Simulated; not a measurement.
**CsCl: single-point calculation**

- system: CsCl (Pm-3m, 2 atoms in the cell)
- method: DFT, HSE06, plane waves, PAW, no spin polarisation (unnamed code)

The structure was built on a prototype by a generator. The geometry comes from this level: r2SCAN. Figures and captions count atoms from 1; the log counts them from 0 in places.

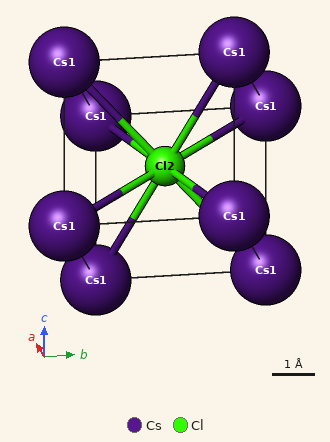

*The structure as given in the input (ball-and-stick view of the cell of the calculation, seen at an oblique angle; atoms are numbered from 1 in the order of the input).*

Near neighbours in the crystal (not all of them lie inside the picture): Cs has 8 Cl at 3.59 Å; Cl has 8 Cs at 3.59 Å.

## Results in brief

- outcome: converged
- space group (tolerance 0.01 Å): Pm-3m (221)
- electrons treated: 16
- free energy: −6759.8709 eV
- Fermi energy: 1.957 eV
- gap on the k-point mesh: 6.53 eV
- pressure: 0.43 GPa
- largest force (length of the vector): under 0.001 eV/Å
- hardware: 4 threads of Arm Neoverse V1, 24 GiB of memory available, shared host
- wall time: 14 s (CPU time 48 s)
- peak memory: 0.89 GiB

## Remarks

Warnings of the run: the exchange loop's threshold is looser than advised for the stress; the SCF threshold is looser than advised for the printed stress.

## Input
```yaml
crystal:
  lattice:
    - [4.1406758997, 0.0, 0.0]
    - [0.0, 4.1406758997, 0.0]
    - [0.0, 0.0, 4.1406758997]
  atoms:
    - { symbol: Cs, position: [0.0, 0.0, 0.0] }
    - { symbol: Cl, position: [0.5, 0.5, 0.5] }
kpoints:
  mp_grid: { grid: [4, 4, 4] }
  band_path:
    path: [[0.0, 0.0, 0.0], [0.0, 0.5, 0.0], [0.5, 0.5, 0.0], [0.5, 0.5, 0.5]]
    npoints: 1
hamiltonian:
  xc: hse06
scf:
  occupations: { method: fixed }
  n_extra_bands: 4
output:
  forces: true
  stress: true
  eigenvalues: true
```

Run as:
```bash
dft run input.yaml --threads 4 --pin off --max-ram 3686MiB --backend cpu --events-out ev --progress --plain --runs-dir out
```

## The program's output
```
Warning: output.stress: scf.convergence.dr2_threshold = 1e-7 eV (the SCF's general default) is looser than the 2e-10 eV advised for a printed stress (1e-10 eV for each atom of the cell: 2). What an SCF threshold leaves in a stress goes as its square root, and in the free energy as the threshold itself, and one threshold admits the most on a small cell: of the crystals measured, under no hybrid functional and no lock of the moments, on runs that ended without the residual-converged pass, on stresses that held no estimate of that error, the worst erred by over 100 MPa in a component at 1e-7 eV an atom and by under 5 at 1e-10. Set scf.convergence.dr2_threshold to 2e-10 eV or tighter. The threshold is an SCF's pass mark: one that does not reach it within its budget of iterations ends unconverged, or closes short of it on a stop that the run arms, and scf.convergence.dr2_threshold's page says what that costs each kind of run
Warning: output.stress: scf.exx.energy_threshold = 1e-6 eV is looser than the 2e-8 eV advised for a stress under a hybrid functional (1e-8 eV for each atom of the cell: 2). Every SCF of the exchange loop can meet its threshold on dr2 while the loop round them stops early: no threshold on dr2 bounds what that leaves in the stress. Set scf.exx.energy_threshold to 2e-8 eV or tighter. The threshold is the loop's pass mark: a loop that does not reach it within its budget of cycles ends unconverged, and scf.exx.energy_threshold's page has the law
scf.n_extra_bands = 4 over 8 filled bands (N_el = 16.0): the run solves 12 bands
Engine: dft, aarch64-unknown-linux-gnu
Pseudopotentials: kind: paw
Pseudopotential: Cs, paw, valence charge 9, recommended cutoff 420 eV (normal), Cs.paw
Pseudopotential: Cl, paw, valence charge 7, recommended cutoff 420 eV (normal), Cl.paw
Functional definition: HSE06
  parameter a = 0.25
  parameter omega = 0.11/bohr
  exchange = pbe_x - a*pbe_x_sr(omega) + a*exact_x_sr(omega)
  correlation = pbe_c
davidson cushion auto → on  (no smearing: the cushion is to keep the highest requested band from converging to the state above it; pin scf.eigensolver.cushion to override)
Crystal: 2 atoms, lattice volume = 70.993 Å³
Basis set: ecut = 420 eV, 1357 PW (Γ), exchange–correlation on 60×60×60 points (8 copies of the dense FFT grid, shifted against one another)
Bands: 12, of which v1, the nominal top of the filled ones, is band 8 counted from 1 (7 counted from 0)
Symmetry: 48 space group operations
Space group: Pm-3m (ITA 221), of the structure as read, at distance tolerance 4.1e-5 Å
k-points: 10 of 64
Non-local potential: Cs, projectors of the file, l = 0: 3, l = 1: 2, l = 2: 2, l = 3: 2
Non-local potential: Cl, projectors of the file, l = 0: 2, l = 1: 2, l = 2: 2
PAW form: soft (Blöchl's): semilocal exchange-correlation on the pseudo side does not see the compensation charge
PAW frozen core: Cs, regenerated for the run's functional, and the local potential with it (the file was generated under x = pbe(κ = 0.804, μ = 0.2195149727645171), c = pbe(β = 0.06672455060314922))
PAW frozen core: Cl, regenerated for the run's functional, and the local potential with it (the file was generated under x = pbe(κ = 0.804, μ = 0.2195149727645171), c = pbe(β = 0.06672455060314922))
PAW one-centre angular grid: Cs, 194 points (default); XC on 96 Gauss nodes
PAW one-centre angular grid: Cl, 110 points (default); XC on 64 Gauss nodes
Initial density: superposition of atomic densities (neutral atoms: chi_scale 0, normalization atom), corrected by the library's trained network
Initial wavefunctions: pseudopotential atomic-orbital guess
Functional: x = pbe(κ = 0.804, μ = 0.2195149727645171), c = pbe(β = 0.06672455060314922), warm-up for x = pbe(κ = 0.804, μ = 0.2195149727645171) + 0.25 (exact − pbe) at short range (hse, ω = 0.20786987370883472 Å⁻¹), c = pbe(β = 0.06672455060314922); HSE06 as pw.x's `hse` composes it (authors' and Libxc's form: `xc: wpbeh`)
SCF iter   1: F=—  HF=-6754.124528 eV  |F-HF|=—  |Δ(HF+E_count)|=         —  Δρ=6.88e-4  dr2=4.93e-4  ethr=1.77e-3  ⟨swp⟩=2.0  Hψ=961  notcnv=0
preconditioner: auto → none  [insulator: Δε(μ)=5.213 eV  Ē_g=12.115 eV  n_scr=6 (ndim 8)  ℏωp=16.5 eV  f_vac=0.000]
iter 2 solved again at ethr=1.20e-7 eV; its pass at ethr=3.08e-6 eV (dr2=1.91e-5 eV) is discarded
SCF iter   2: F=-6754.124758 eV  HF=-6754.124710 eV  |F-HF|=4.77e-5  |Δ(HF+E_count)|=   1.82e-4  Δρ=1.50e-4  dr2=1.85e-5  ethr=1.20e-7  ⟨swp⟩=4.0  Hψ=840  notcnv=0  defer=2
SCF 1 stopped early in 2 iterations: F = -6754.124758 eV  dr2 = 1.85e-5
  greatest PAW one-centre occupation: 0.925 electrons in one spin orbital (limit 2), on the Cs atom at site 0 (counted from 0), in its partial waves of l = 0
Initial density: handed on by an earlier stage of this run
Initial wavefunctions: those handed on with the density
Functional: x = pbe(κ = 0.804, μ = 0.2195149727645171) + 0.25 (exact − pbe) at short range (hse, ω = 0.20786987370883472 Å⁻¹), c = pbe(β = 0.06672455060314922); HSE06 as pw.x's `hse` composes it (authors' and Libxc's form: `xc: wpbeh`)
Exchange kernel: α = 0.2500, screened, ω = 0.2079 Å⁻¹, Wigner–Seitz truncation, v(0) = 1037.6532 eV·Å³, q-mesh 4×4×4, nearest image of the exchange supercell L = 16.56 Å, pair-density grid 18×18×18, without the augmentation charges, whose exchange is taken in its separable form by FFT convolution over the k-point mesh (sized by the pseudopotential files, 30×30×30 at the most), smooth part of the exact exchange by density-matrix convolution
Frozen-core exchange: fock
SCF iter   1: F=—  HF=-6759.870566 eV  |F-HF|=—  |Δ(HF+E_count)|=         —  Δρ=2.30e-3  dr2=3.94e-3  ethr=1.16e-6  ⟨swp⟩=8.2  Hψ=738  notcnv=0
preconditioner: auto → none  [insulator: Δε(μ)=6.553 eV  Ē_g=13.786 eV  n_scr=6 (ndim 8)  ℏωp=16.5 eV  f_vac=0.000]
SCF iter   2: F=—  HF=-6759.869299 eV  |F-HF|=—  |Δ(HF+E_count)|=   1.27e-3  Δρ=1.09e-3  dr2=6.15e-4  ethr=1.16e-6  ⟨swp⟩=4.8  Hψ=446  notcnv=0  defer=1
SCF iter   3: F=—  HF=-6759.870919 eV  |F-HF|=—  |Δ(HF+E_count)|=   1.62e-3  Δρ=4.14e-4  dr2=1.36e-4  ethr=1.16e-6  ⟨swp⟩=3.1  Hψ=367  notcnv=0
SCF iter   4: F=—  HF=-6759.870887 eV  |F-HF|=—  |Δ(HF+E_count)|=   3.25e-5  Δρ=6.66e-5  dr2=5.02e-6  ethr=8.17e-7  ⟨swp⟩=3.0  Hψ=308  notcnv=0
SCF iter   5: F=-6759.870902 eV  HF=-6759.870904 eV  |F-HF|=1.82e-6  |Δ(HF+E_count)|=   1.70e-5  Δρ=2.50e-5  dr2=8.00e-7  ethr=2.11e-8  ⟨swp⟩=4.3  Hψ=445  notcnv=0
SCF 2 stopped early in 5 iterations: F = -6759.870902 eV  dr2 = 8.00e-7
  greatest PAW one-centre occupation: 0.928 electrons in one spin orbital (limit 2), on the Cs atom at site 0 (counted from 0), in its partial waves of l = 0
hybrid outer 1: dexx = +1.928e-3 eV, tail = 5.98e-6 eV
Exchange kernel: α = 0.2500, screened, ω = 0.2079 Å⁻¹, Wigner–Seitz truncation, v(0) = 1037.6532 eV·Å³, q-mesh 4×4×4, nearest image of the exchange supercell L = 16.56 Å, pair-density grid 18×18×18, without the augmentation charges, whose exchange is taken in its separable form by FFT convolution over the k-point mesh (sized by the pseudopotential files, 30×30×30 at the most), smooth part of the exact exchange by density-matrix convolution
Frozen-core exchange: fock
SCF iter   1: F=—  HF=-6759.870949 eV  |F-HF|=—  |Δ(HF+E_count)|=         —  Δρ=1.84e-5  dr2=1.18e-7  ethr=1.87e-7  ⟨swp⟩=3.0  Hψ=292  notcnv=0
preconditioner: auto → none  [insulator: Δε(μ)=6.527 eV  Ē_g=13.776 eV  n_scr=6 (ndim 8)  ℏωp=16.5 eV  f_vac=0.000]
SCF iter   2: F=—  HF=-6759.870949 eV  |F-HF|=—  |Δ(HF+E_count)|=   6.30e-8  Δρ=9.59e-6  dr2=2.46e-8  ethr=5.67e-10  ⟨swp⟩=4.6  Hψ=480  notcnv=0
SCF iter   3: F=-6759.870949 eV  HF=-6759.870949 eV  |F-HF|=6.02e-9  |Δ(HF+E_count)|=   1.14e-8  Δρ=3.06e-6  dr2=1.19e-8  ethr=1.20e-10  ⟨swp⟩=3.2  Hψ=364  notcnv=0
SCF 3 converged in 3 iterations: F = -6759.870949 eV  dr2 = 1.19e-8
  Residual-converged pass: ⟨swp⟩=3.1  Hψ=301  notcnv=0  max |occ|·‖R‖ = 2.4e-6 eV (tolerance 2.4e-6 eV)  dr2=1.21e-8  dr2_onsite=7.93e-10  max |Δocc| = 0.0e0
  greatest PAW one-centre occupation: 0.929 electrons in one spin orbital (limit 2), on the Cs atom at site 0 (counted from 0), in its partial waves of l = 0
```

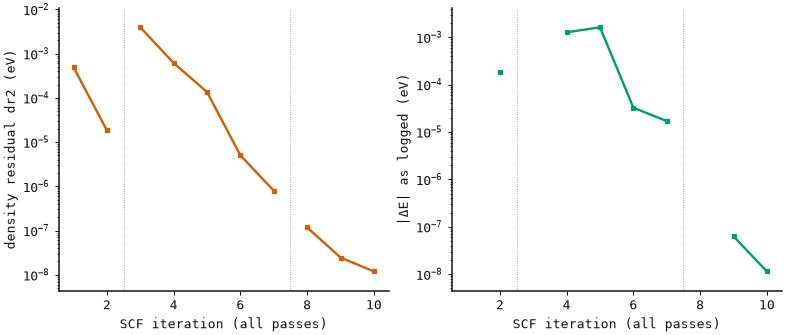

*Convergence of the self-consistent field: density residual dr2 and size of the energy change against the SCF iteration. The run starts with a semilocal functional; after that each stretch between dotted lines is one SCF of the hybrid functional between two exact rebuilds of the exchange operator by the outer loop. Early passes are stopped at a loose threshold.*

The passes take 2, 5 and 3 iterations.

```
hybrid outer 2: dexx = +8.297e-8 eV, tail = 2.71e-8 eV, Δε = 1.56e-3 eV (about 1.15e-4 eV left of the loop's levels)
NSCF: frozen V_eff on 4 k-points
hybrid SCF converged: 2 outer / 8 inner (+2 warm-up), last move |dexx| = 8.30e-8 eV, tail = 2.71e-8 eV
Stability not checked: this state was not tested for a lower state beside it, because the functional holds exact exchange (a hybrid, or Hartree-Fock), whose exchange loop this test does not read (fock_operator; see scf.lower_state_search)
Free energy (F): -6759.870949 eV
Frozen-core exchange: fock
Harris-Foulkes:  -6759.870949 eV  (|F-HF|=6.02e-9)
Internal energy: -6759.870949 eV  (E = F + TS)
E sigma→0 (E₀):  -6759.870949 eV
Fermi energy:    1.957173 eV
--- Per-component energies (eV) ---
  E_band       = -77.031632
  E_kinetic    = 304.397250
  E_local      = -431.410954  (includes V_loc(G=0)·N_el)
  E_nonlocal   = 58.472820
  E_hartree    = 140.387038
  E_xc         = -226.872561
  E_vxc        = -200.215386  (∫ρ·V_xc dr)
  E_exx        = -31.566755  (= α·E_x^exact, valence–valence)
  E_paw        = -5755.957908  (= ΣΔE_a)
  E_vpaw       = -25.913800  (= ΣTr[D̂ρ^β])
  E_aug_tail   = 0.000088  (compensation charges beyond the density's cutoff)
  E_ewald      = -817.051018
  E_core_change = -0.268951  (= ΣΔE_core)
  E_smearing   = -0.000000  (= −TS)
  E_closure    = 0.000002  (closes the sum)
  Σ components = -6759.870949   (vs F -6759.870949, Δ=0.00e0)
--- Forces (eV/Å), atoms counted from 1 ---
  atom   1  Cs    -0.00000000     0.00000000     0.00000000
  atom   2  Cl     0.00000000    -0.00000000     0.00000000
  max |Σ_I F_I| component: 4.93e-30 eV/Å
--- Stress (GPa, compression-positive) ---
        0.428229       0.000000       0.000000
        0.000000       0.428229       0.000000
        0.000000      -0.000000       0.428229
  P = ⅓ Tr σ = 0.4282 GPa (4.282 kbar)
--- Band table (eV; the first three rows and the last of 10) ---
  k-point 0: bands = ["-18.6133", "-11.3539", "-4.1094", "-4.1094", "-4.1094", "1.9572", "1.9572", "1.9572", "8.4839", "8.6487", "8.6487", "13.4937"]
  k-point 1: bands = ["-18.5696", "-11.3732", "-4.3940", "-4.0344", "-4.0344", "1.3061", "1.8429", "1.8429", "9.0630", "9.6620", "10.1195", "13.0809"]
  k-point 2: bands = ["-18.5248", "-11.3961", "-4.6431", "-3.9560", "-3.9560", "0.7667", "1.7225", "1.7225", "9.7220", "10.9183", "12.1515", "12.3421"]
  k-point 9: bands = ["-18.3812", "-11.1796", "-4.6446", "-4.6446", "-4.6446", "0.8390", "0.8390", "0.8390", "11.8699", "11.8699", "11.8699", "13.7812"]
```

## File bands.tsv
```
# k_distance	band_0	band_1	band_2	band_3	band_4	band_5	band_6	band_7	band_8	band_9	band_10	band_11
# fermi_ev = 1.957173
# lock_threshold_ev = 1e-6
# [0, 0, 0] at k_distance = 0.000000
# [0, 0.5, 0] at k_distance = 0.758715
# [0.5, 0.5, 0] at k_distance = 1.517430
# [0.5, 0.5, 0.5] at k_distance = 2.276145
# levels_relative_to = fermi_ev
# free_energy_ev = -6759.870949
# largest_residual_norms_ev = 6.655e-4 2.004e-4 2.033e-4 4.257e-4 4.267e-4 8.488e-4 6.295e-4 5.586e-4 5.850e-4 5.948e-4 1.584e-3 1.109e-3
0.000000	-20.570521	-13.311028	-6.066612	-6.066612	-6.066612	0.000000	0.000000	0.000000	6.526699	6.691537	6.691537	11.536521
0.758715	-20.481974	-13.353320	-6.600291	-5.913197	-5.913197	-1.190452	-0.234710	-0.234710	7.764838	8.961167	10.194309	10.384962
1.517430	-20.407870	-13.220939	-6.866539	-6.866539	-5.825888	-0.448773	-0.448773	-0.064102	7.256771	7.339405	9.377809	9.377809
2.276145	-20.338378	-13.136731	-6.601777	-6.601777	-6.601777	-1.118123	-1.118123	-1.118123	9.912760	9.912760	9.912760	11.824060
```

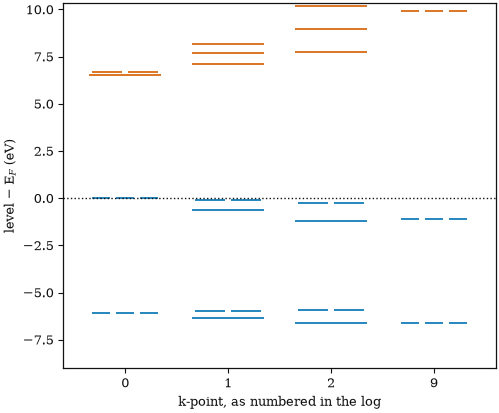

*Kohn–Sham levels near the Fermi level (dotted) at the few k-points that the log prints; levels within 0.02 eV of each other stand side by side.*

Among these points the highest filled and lowest empty levels are 6.53 eV apart, which is the gap on the mesh.
